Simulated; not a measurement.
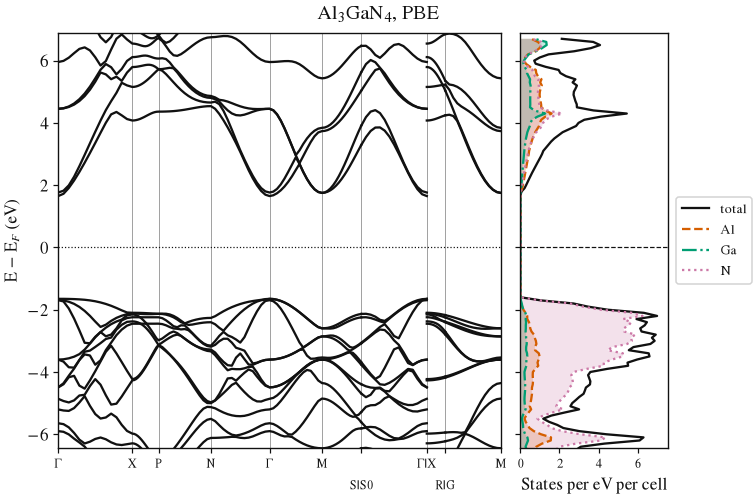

Band structure and density of states. Energies are counted from the Fermi level. The partial curves are projected on Löwdin-orthogonalised atomic shells.

**Which Bravais lattice do the labels of the path belong to?**

A body-centred tetragonal lattice: the path Γ–X–P–N–Γ–M–S|S0–Γ|X–R|G–M runs through the special points of its Brillouin zone.

Input of the run:

```
crystal:
  lattice:
    - [-2.2196201705, 2.2196201705, 4.4373777561]
    - [2.2196201705, -2.2196201705, 4.4373777561]
    - [2.2196201705, 2.2196201705, -4.4373777561]
  atoms:
    - { symbol: Al, position: [0.75, 0.25, 0.5] }
    - { symbol: Al, position: [0.25, 0.75, 0.5] }
    - { symbol: Al, position: [0.5, 0.5, 0.0] }
    - { symbol: Ga, position: [0.0, 0.0, 0.0] }
    - { symbol: "N", position: [0.6150803485, 0.1289345364, 0.0] }
    - { symbol: "N", position: [0.1289345364, 0.6150803485, 0.0] }
    - { symbol: "N", position: [0.8710654636, 0.8710654636, 0.486145812] }
    - { symbol: "N", position: [0.3849196515, 0.3849196515, 0.513854188] }
basis:
  ecutwfc: 420
kpoints:
  mp_grid: { grid: [8, 8, 8] }
  band_path:
    path:
      - [[0.0, 0.0, 0.0], [0.0, 0.0, 0.5], [0.25, 0.25, 0.25], [0.0, 0.5, 0.0], [0.0, 0.0, 0.0], [0.5, 0.5, -0.5], [0.31255248, 0.68744752, -0.31255248]]
      - [[-0.31255248, 0.31255248, 0.31255248], [0.0, 0.0, 0.0]]
      - [[0.0, 0.0, 0.5], [-0.12510496, 0.12510496, 0.5]]
      - [[0.5, 0.5, -0.12510496], [0.5, 0.5, -0.5]]
    npoints: 14
hamiltonian:
  xc: pbe
scf:
  occupations: { method: gaussian, width: 0.02 }
  n_extra_bands: 20
output:
  forces: true
  stress: true
  eigenvalues: true
  populations: true
  dos: { projected: true, de: 0.02, nscf_kmesh: { grid: [12, 12, 12] } }
  bader: true
  write_density: true
  write_potential: true
  elf: true
  volumetric_format: npy
```

Run as:
```bash
dft run input.yaml --threads 1 --pin off --max-ram 2560MiB --backend cpu --events-out ev --progress --plain --runs-dir out
```

**What does the band structure say about the gap?**

The material is gapped. The gap along this path is 3.30 eV and direct: both edges lie at Γ.

**How many bands meet at the valence-band top?**

Two bands meet at the valence-band top at Γ: it is doubly degenerate (spin aside). The next level lies only 0.04 eV lower.

**How much do the top valence band and the lowest conduction band disperse along the path?**

The top valence band spans 0.9 eV and the lowest conduction band 2.9 eV.

**What is the character of the states on either side of the gap?**

By projected weight, the top eV of the valence band is N almost alone; the bottom eV of the conduction band is Al (45 %), N (35 %) and Ga (20 %).

The structure is an invented one, so it need not be a known or stable phase.

Time and hardware: the PBE single point behind this (8 atoms in its input) needed 3.5 min on one thread of Intel Xeon at 2.7 GHz, with a peak memory of 0.63 GiB. The host was shared, and the program was a development build.
